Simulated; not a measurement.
System: CaTi₂PbO₆, space group P4/mmm (No. 123) (cell built by us, not taken from a database).

Starting cell:
```
CELL_PARAMETERS angstrom
3.89175 0.00000 0.00000
0.00000 3.89175 0.00000
0.00000 0.00000 7.79465
ATOMIC_POSITIONS crystal
Ca 0.00000 0.00000 0.00000
Ti 0.50000 0.50000 0.24458
O 0.00000 0.50000 0.23885
O 0.50000 0.00000 0.23885
O 0.50000 0.50000 0.00000
Pb 0.00000 0.00000 0.50000
Ti 0.50000 0.50000 0.75542
O 0.00000 0.50000 0.76115
O 0.50000 0.00000 0.76115
O 0.50000 0.50000 0.50000
```

How it was computed, with an electronic-structure code: Born effective charges by linear response at the zone centre, in units of the proton charge, Cartesian axes of the given cell; DFT, r2SCAN, plane waves, PAW. Level: r2SCAN, no spin polarisation.

- periodic directions: 3
- potentials: PAW
- wave cutoff: 500 eV
- k mesh: 6×6×4

Describe the result: the mean Born effective charge of each atom. The cases: Ca; Ti 1; O 1; O 2; O 3; Pb; Ti 2; O 4; O 5; O 6.

Ti 1 and Ti 2 share the largest size, 7.08 e, and the charges add up to 0.00 e. O 3 is the most anisotropic: its diagonal components run from −6.38 to −1.92 e.

```json
{"atom": "Ca", "mean Born effective charge (e)": "2.7", "Born charge xx (e)": "2.549", "Born charge zz (e)": "2.871"}
{"atom": "Ti 1", "mean Born effective charge (e)": "7.1", "Born charge xx (e)": "7.073", "Born charge zz (e)": "7.102"}
{"atom": "O 1", "mean Born effective charge (e)": "-3.4", "Born charge xx (e)": "-5.717", "Born charge zz (e)": "-2.228"}
{"atom": "O 2", "mean Born effective charge (e)": "-3.4", "Born charge xx (e)": "-2.253", "Born charge zz (e)": "-2.228"}
{"atom": "O 3", "mean Born effective charge (e)": "-3.4", "Born charge xx (e)": "-1.924", "Born charge zz (e)": "-6.383"}
{"atom": "Pb", "mean Born effective charge (e)": "3.7", "Born charge xx (e)": "3.890", "Born charge zz (e)": "3.333"}
{"atom": "Ti 2", "mean Born effective charge (e)": "7.1", "Born charge xx (e)": "7.073", "Born charge zz (e)": "7.102"}
{"atom": "O 4", "mean Born effective charge (e)": "-3.4", "Born charge xx (e)": "-5.717", "Born charge zz (e)": "-2.228"}
{"atom": "O 5", "mean Born effective charge (e)": "-3.4", "Born charge xx (e)": "-2.253", "Born charge zz (e)": "-2.228"}
{"atom": "O 6", "mean Born effective charge (e)": "-3.5", "Born charge xx (e)": "-2.721", "Born charge zz (e)": "-5.114"}
```

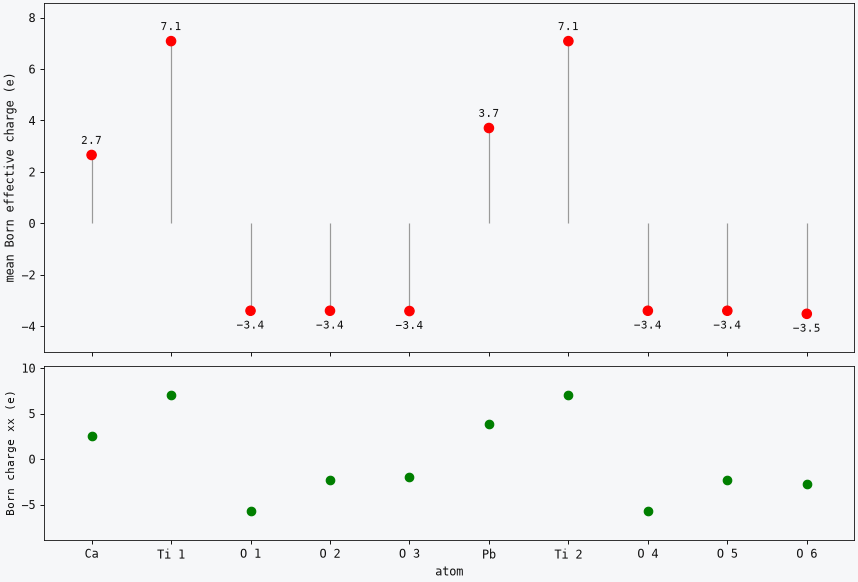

Run time: the run behind this (10 atoms in its input) took 3.9 min of wall time on 4 threads of Arm Neoverse N1, with a peak memory of 2.6 GiB. Launch command: `dft run input.yaml --threads 4 --pin off --max-ram 6451MiB --backend cpu --events-out ev --progress --plain --runs-dir out`. The host was shared with other jobs. The program was a development build.
